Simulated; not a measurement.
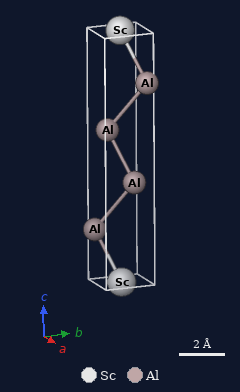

This is the input geometry for a relaxation of a crystal of ScAl4 (a generated structure, set up in C2/m) (coarse preliminary run). A ball-and-stick model of the cell of the calculation, seen slightly off an axis.

The calculation used DFT PBE, scalar-relativistic, plane waves, PAW.

The input:
```yaml
crystal:
  lattice:
    - [1.567646, -2.25261023, 0.0]
    - [1.567646, 2.25261023, 0.0]
    - [-0.41469796, 0.0, 11.45973348]
  atoms:
    - { symbol: Sc, position: [0.5, 0.5, 0.0] }
    - { symbol: Al, position: [0.1, 0.1, 0.2] }
    - { symbol: Al, position: [0.7, 0.7, 0.4] }
    - { symbol: Al, position: [0.3, 0.3, 0.6] }
    - { symbol: Al, position: [0.9, 0.9, 0.8] }
basis:
  ecutwfc: 420
kpoints:
  mp_grid: { grid: [6, 6, 2] }
hamiltonian:
  xc: pbe
scf:
  occupations: { method: gaussian, width: 0.1 }
  lower_state_search: "off"
output:
  forces: true
  stress: true
  eigenvalues: true
relax:
  adjacent_minimum: "off"
  f_tol: 0.04
  max_steps: 70
  cell: { stress_tol: 0.4 }
```

Launched with:
```bash
dft run input.yaml --threads 1 --pin off --max-ram 2560MiB --backend cpu --events-out ev --progress --plain --runs-dir out
```

Q: Predict the outcome.

A: The energy falls by 1.296 eV per cell of the calculation in 9 accepted moves (13 points after the start). The largest force component goes from 0.71 to 0.015 eV/Å. Pressure: 11.11 GPa at the start and 0.08 GPa at the end. The line search rejected the trial steps at points 7, 8 of the run, counted from 0. At 2 points the geometry stayed and the basis and grid were re-selected for the new cell (energy shift of 70.4 meV per cell of the calculation at most each time). The largest moves relative to the cell, 0.089 Å, are those of Al2 and Al5. Al5 goes along −c. Sc stays in place. The volume changes by +9.6 %, with a = b 2.744 → 2.911 Å (+6.1 %), c 11.467 → 10.657 Å (−7.1 %), α 91.2° → 97.5°, β 91.2° → 97.5°, γ 110.3° → 91.4°. Near-neighbour distances that change, for instance: Sc1–Sc1 3.135 → 4.066 Å, Sc1–Al2 2.653 → 2.984 Å, Al2–Al3 3.222 → 2.900 Å, Al3–Al4 3.222 → 2.936 Å. The space group, which depends on the tolerance, stays C2/m (No. 12). Cost: 35 s on 1 thread of Arm Neoverse V2, with other jobs on the host, peak memory 0.27 GiB.

The structure at the end:

```
Sc Al
1.0
     2.02985   -2.08333   -0.11729
     2.02985    2.08333   -0.11729
    -1.39441    0.00000   10.56568
Sc Al
1 4
Direct
  0.50000 0.50000 0.00000
  0.10218 0.10218 0.20845
  0.69891 0.69891 0.40117
  0.30109 0.30109 0.59883
  0.89782 0.89782 0.79155
```

After the run, drawn alike:

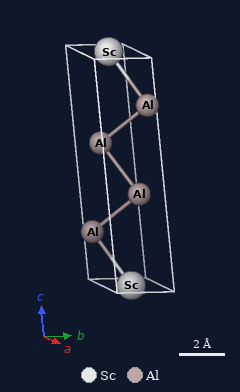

Limits of the set-up: the k-point mesh may be coarse for a cell with partly filled bands.
